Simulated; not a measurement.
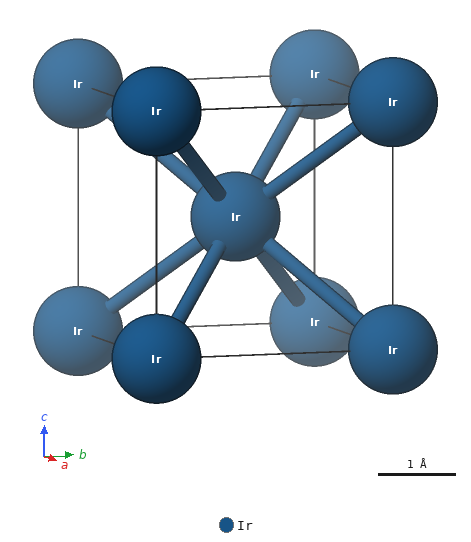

Fig. 1: The structure (ball-and-stick view of the cell 2 times as large as that of the calculation, set on its symmetry axes, seen slightly off an axis).

Single-point calculation, with input and output: Ir

The run: single-point calculation of Ir (Im-3m, 1 atom in the cell). Method and program: DFT, revPBE, plane waves (420 eV) with PAW, scalar-relativistic, no spin polarisation.

It belongs to a series of runs on one base structure; here: volume × 1.12.

### Input file
```yaml
crystal:
  lattice:
    - [-1.6207232612, 1.6207232612, 1.6207232612]
    - [1.6207232612, -1.6207232612, 1.6207232612]
    - [1.6207232612, 1.6207232612, -1.6207232612]
  atoms:
    - { symbol: Ir, position: [0.0, 0.0, 0.0] }
hamiltonian:
  xc: revpbe
  pseudopotentials:
    kind: paw
    paw:
      Ir: "pseudopotentials/Ir.paw"
basis:
  ecutwfc: 420
  fft_grid_basis: typed
kpoints:
  mp_grid: { grid: [16, 16, 16], shift: [0, 0, 0] }
magnetization:
  spin_polarized: false
scf:
  occupations: { method: fermi_dirac, width: 0.1 }
  lower_state_search: "off"
output:
  stress: true
```

### The program's output
```
Engine: dft, aarch64-unknown-linux-gnu
Pseudopotentials: kind: paw
Pseudopotential: Ir, paw, valence charge 17, recommended cutoff 420 eV (normal), [file]
Functional definition: revPBE
  parameter kappa = 1.245
  parameter beta = 0.06672455060314922
  exchange = pbe_x(kappa = kappa, mu = beta*pi^2/3)
  correlation = pbe_c(beta = beta)
Crystal: 1 atoms, lattice volume = 17.029 Å³
Basis set: ecut = 420 eV, 321 PW (Γ)
Bands: 13, of which v1, the nominal top of the filled ones, is band 9 counted from 1 (8 counted from 0)
Symmetry: 48 space group operations
Space group: Im-3m (ITA 229), of the structure as read, at distance tolerance 2.6e-5 Å
k-points: 145 of 4096
Non-local potential: Ir, projectors of the file, l = 0: 3, l = 1: 2, l = 2: 2, l = 3: 1
PAW form: soft (Blöchl's): semilocal exchange-correlation on the pseudo side does not see the compensation charge
PAW frozen core: Ir, regenerated for the run's functional, and the local potential with it (the file was generated under x = pbe(κ = 0.804, μ = 0.2195149727645171), c = pbe(β = 0.06672455060314922))
PAW one-centre angular grid: Ir, 590 points (default); XC on 64 Gauss nodes
Initial density: superposition of atomic densities (neutral atoms: chi_scale 0, normalization atom), corrected by the library's trained network
Initial wavefunctions: pseudopotential atomic-orbital guess
Functional: x = revpbe(κ = 1.245, μ = 0.2195149727645171), c = pbe(β = 0.06672455060314922)
SCF iter   1: F=—  HF=-11944.130437 eV  |F-HF|=—  |Δ(HF+E_count)|=         —  Δρ=6.87e-3  dr2=2.63e-3  ethr=1.77e-3  ⟨swp⟩=5.0  Hψ=9506  notcnv=0
preconditioner: auto → none  [metal: Δε(μ)=0.007 eV  Ē_g=12.050 eV  σ=0.100 eV  W_gap=0.02  n_scr=0 (ndim 8)  ℏωp=27.0 eV  f_vac=0.000  D(μ)=2.88/eV (n_scr^D=54)]
SCF iter   2: F=—  HF=-11944.130796 eV  |F-HF|=—  |Δ(HF+E_count)|=   3.59e-4  Δρ=3.22e-3  dr2=3.70e-4  ethr=1.55e-5  ⟨swp⟩=2.3  Hψ=3875  notcnv=0
SCF iter   3: F=—  HF=-11944.131013 eV  |F-HF|=—  |Δ(HF+E_count)|=   2.18e-4  Δρ=1.44e-3  dr2=6.93e-5  ethr=2.18e-6  ⟨swp⟩=2.0  Hψ=2576  notcnv=0
SCF iter   4: F=—  HF=-11944.131090 eV  |F-HF|=—  |Δ(HF+E_count)|=   7.65e-5  Δρ=6.59e-5  dr2=1.92e-7  ethr=4.07e-7  ⟨swp⟩=2.0  Hψ=2429  notcnv=0
iter 5 did not close the SCF: its close was put off for the readings that it lacked (scf_convergence_deferred on its scf_iter line)
SCF iter   5: F=-11944.131090 eV  HF=-11944.131090 eV  |F-HF|=1.42e-9  |Δ(HF+E_count)|=   3.35e-7  Δρ=8.07e-6  dr2=3.73e-9  ethr=1.13e-9  ⟨swp⟩=2.7  Hψ=3261  notcnv=0
SCF iter   6: F=-11944.131090 eV  HF=-11944.131090 eV  |F-HF|=6.37e-11  |Δ(HF+E_count)|=  5.73e-10  Δρ=1.81e-6  dr2=1.62e-10  ethr=2.20e-11  ⟨swp⟩=1.0  Hψ=5760  notcnv=0
SCF 1 converged in 6 iterations: F = -11944.131090 eV  dr2 = 1.62e-10
  greatest PAW one-centre occupation: 1.000 electrons in one spin orbital (limit 2), on the Ir atom at site 0 (counted from 0), in its partial waves of l = 0
```

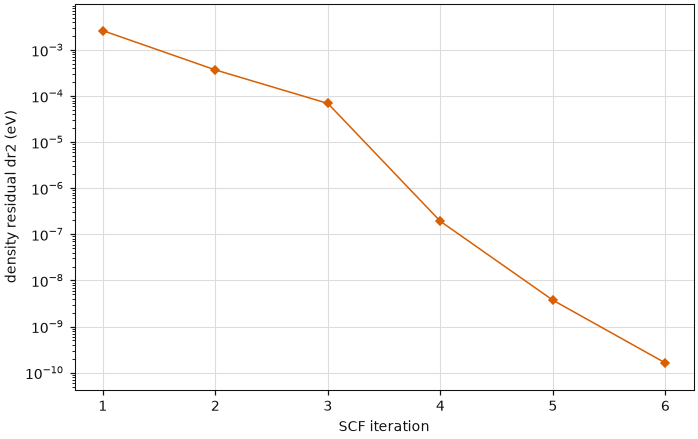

Fig. 2: Convergence of the self-consistent field: density residual dr2 against the SCF iteration. The residual falls at every step.

```
SCF converged after 6 iterations
Free energy (F): -11944.131090 eV
Harris-Foulkes:  -11944.131090 eV  (|F-HF|=6.37e-11)
Internal energy: -11944.042442 eV  (E = F + TS)
E sigma→0 (E₀):  -11944.086766 eV
Entropy (-TS):   -0.088648 eV (-88.648 meV/atom)
Fermi energy:    20.211172 eV
--- Per-component energies (eV) ---
  E_band       = -159.247091
  E_kinetic    = 618.672979
  E_local      = -1278.698087  (includes V_loc(G=0)·N_el)
  E_nonlocal   = 72.545183
  E_hartree    = 478.037323
  E_xc         = -265.737743
  E_vxc        = -296.703948  (∫ρ·V_xc dr)
  E_paw        = -9232.742886  (= ΣΔE_a)
  E_vpaw       = -231.137924  (= ΣTr[D̂ρ^β])
  E_aug_tail   = 0.000068  (compensation charges beyond the density's cutoff)
  E_ewald      = -2336.096085
  E_core_change = -0.023195  (= ΣΔE_core)
  E_smearing   = -0.088648  (= −TS)
  E_closure    = 0.000000  (closes the sum)
  Σ components = -11944.131090   (vs F -11944.131090, Δ=0.00e0)
--- Stress (GPa, compression-positive) ---
      -24.802885       0.000000       0.000000
       -0.000000     -24.802885       0.000000
        0.000000       0.000000     -24.802885
  P = ⅓ Tr σ = -24.8029 GPa (-248.029 kbar)
```

### Key numbers

| quantity | value |
| --- | --- |
| outcome | converged |
| space group (tolerance 0.01 Å) | Im-3m (229) |
| electrons treated | 17 |
| free energy | −11944.1311 eV |
| Fermi energy | 20.211 eV |
| pressure | −24.80 GPa |
| hardware | 2 threads of an Arm (aarch64) CPU, shared host |
| wall time | 0.88 s (CPU time 1.5 s) |
| peak memory | 0.27 GiB |

Spin–orbit coupling is left out, which matters for Ir. The cell is under a tension of 25 GPa at this level, so it is not at its volume of zero pressure.
